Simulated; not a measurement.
## Electronic structure of TiB₉N₉ (slab) in real space

```cif
data_structure
_symmetry_space_group_name_H-M 'P 1'
_symmetry_Int_Tables_number 1
_cell_length_a 7.5300
_cell_length_b 7.5300
_cell_length_c 12.0000
_cell_angle_alpha 90.000
_cell_angle_beta 90.000
_cell_angle_gamma 120.000
_cell_volume 589.25
loop_
_atom_site_label
_atom_site_type_symbol
_atom_site_fract_x
_atom_site_fract_y
_atom_site_fract_z
_atom_site_occupancy
B1 B 0.99857 0.99357 0.08638 1
N1 N 0.21940 0.10397 0.08143 1
B2 B 0.99637 0.32675 0.08712 1
N2 N 0.21796 0.43657 0.08610 1
B3 B 0.99639 0.65813 0.08723 1
N3 N 0.21797 0.76995 0.08628 1
B4 B 0.32931 0.99264 0.08271 1
N4 N 0.55055 0.10397 0.08141 1
B5 B 0.32929 0.32521 0.08254 1
N5 N 0.55053 0.43506 0.08115 1
B6 B 0.32774 0.65814 0.08720 1
N6 N 0.55139 0.76995 0.08745 1
B7 B 0.66099 0.99357 0.08637 1
N7 N 0.88458 0.10317 0.08744 1
B8 B 0.66191 0.32521 0.08255 1
N8 N 0.88460 0.43657 0.08613 1
B9 B 0.66093 0.65588 0.08614 1
N9 N 0.88455 0.76994 0.08750 1
Ti1 Ti 0.77255 0.87938 0.25435 1
```

Spin-polarised.

Level of theory: DFT PBE, scalar-relativistic, plane waves, PAW.

Core electrons are frozen (PAW), and the valence fields are smoothed inside the atomic spheres.

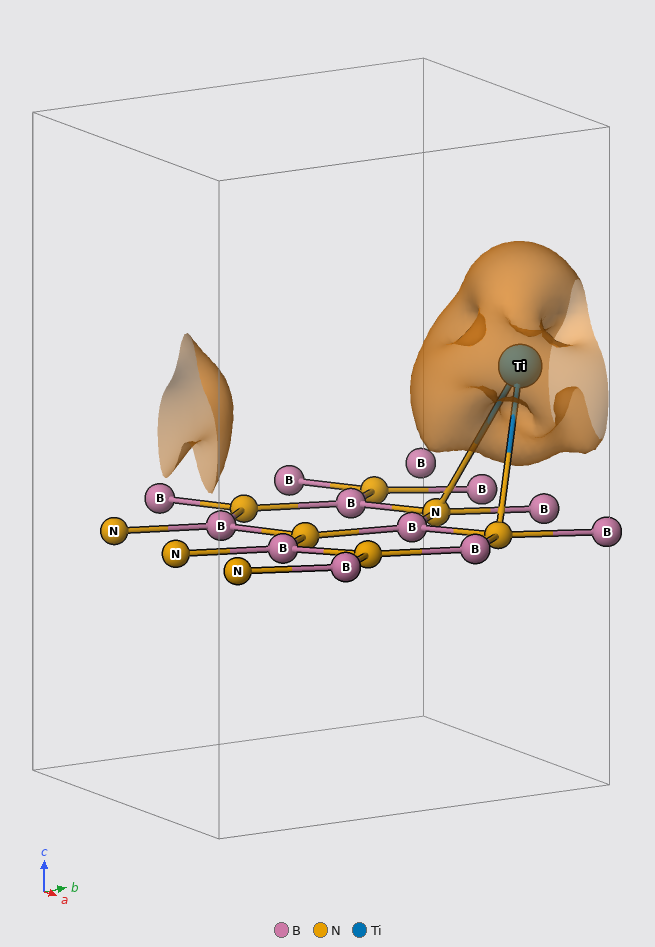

Figure 1. Isosurfaces of the spin density (up minus down) at +0.08 (orange) and −0.08 e/Å³ (purple), seen slightly off an axis. Sticks mark near contacts.

### Which atoms carry the moments, and with what signs?

The largest spin moments sit on Ti: +1.9 μB in one cell of 19 atoms: with much of the spin spread outside that site. The cell of the calculation (19 atoms) carries 4.0 μB of net spin moment. Only one sign reaches the isovalue.

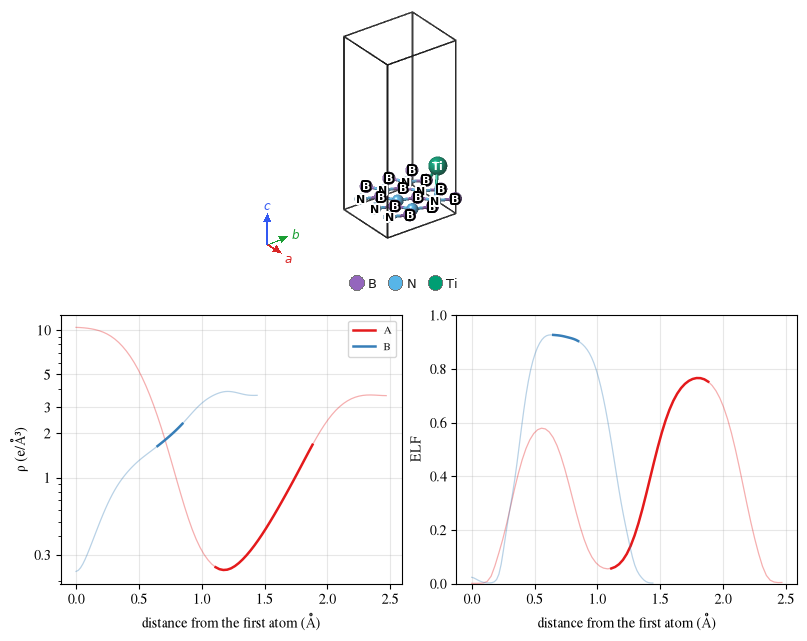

Figure 2. Valence pseudo-density and electron localisation function along straight lines between neighbouring atoms. Thin, pale parts lie inside the atomic spheres. The structure is drawn too.

### Which curve belongs to which contact (B–N and Ti–N)? The first atom named is at distance zero.

Curve A: Ti–N (2.47 Å): ρ at the midpoint is about 0.24 e/Å³; the ELF peaks at about 0.75 in the valence shell of N, 0.7 Å from its nucleus, and is about 0.10 at the midpoint (no localised pair shows between them). Curve B: B–N (1.44 Å): ρ at the midpoint is about 1.8 e/Å³; the ELF peaks at about 0.95 between the atoms; a polar covalent bond.

### Does the calculation make it a metal, or give it a gap?

It is gapped, with a Kohn–Sham gap of 0.67 eV at the computed k-points, an upper bound to the gap of this method.

Time and hardware: the PBE relaxation behind this (19 atoms in its input) took 63 s of wall time on 2 threads of AMD EPYC 7B13 (Zen 3), with a peak memory of 1.1 GiB. The command was `dft run input.yaml --threads 2 --pin off --max-ram 5120MiB --backend cpu --events-out ev --progress --plain --runs-dir out`. The host was shared, so the time is rough. The program was a development build.
